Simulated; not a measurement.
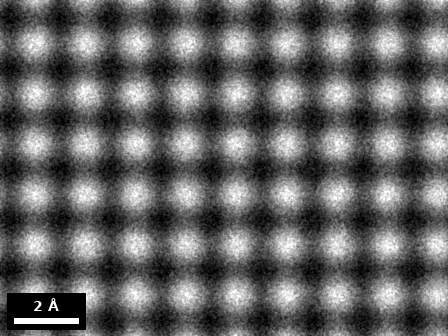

Dark-field STEM-like image of Be (Fm-3m, No. 225). The image is simulated as a sum over atoms of Z^1.7, blurred by a 1.08 Å probe (no channelling). The probe carries 25 % of its weight in a tail 2.5 times as wide. Shot noise was added. Structure: the end point of a relaxation with the program, DFT PBEsol, scalar-relativistic, plane waves, PAW; the starting structure was generated, so it need not be a known form of this composition.

```cif
data_structure
_symmetry_space_group_name_H-M 'P 1'
_symmetry_Int_Tables_number 1
_cell_length_a 3.1462
_cell_length_b 3.1462
_cell_length_c 3.1462
_cell_angle_alpha 90.000
_cell_angle_beta 90.000
_cell_angle_gamma 90.000
_cell_volume 31.14
loop_
_atom_site_label
_atom_site_type_symbol
_atom_site_fract_x
_atom_site_fract_y
_atom_site_fract_z
_atom_site_occupancy
Be1 Be 0.00000 0.00000 0.00000 1
Be2 Be 0.00000 0.50000 0.50000 1
Be3 Be 0.50000 0.00000 0.50000 1
Be4 Be 0.50000 0.50000 0.00000 1
```

### Along which zone axis is the crystal seen: [001], [210] or [211]? (Directions equivalent by symmetry count as one.)

[001]. The projected cells are 1.57 × 1.57 Å, 90° for [001]; 0.70 × 1.57 Å, 90° for [210]; 1.11 × 1.82 Å, 90° for [211], and the image repeats as the [001] one does.

Timing: the PBEsol cell relaxation behind this took 14 s of wall time on one thread (processor not recorded). The program was a development build.
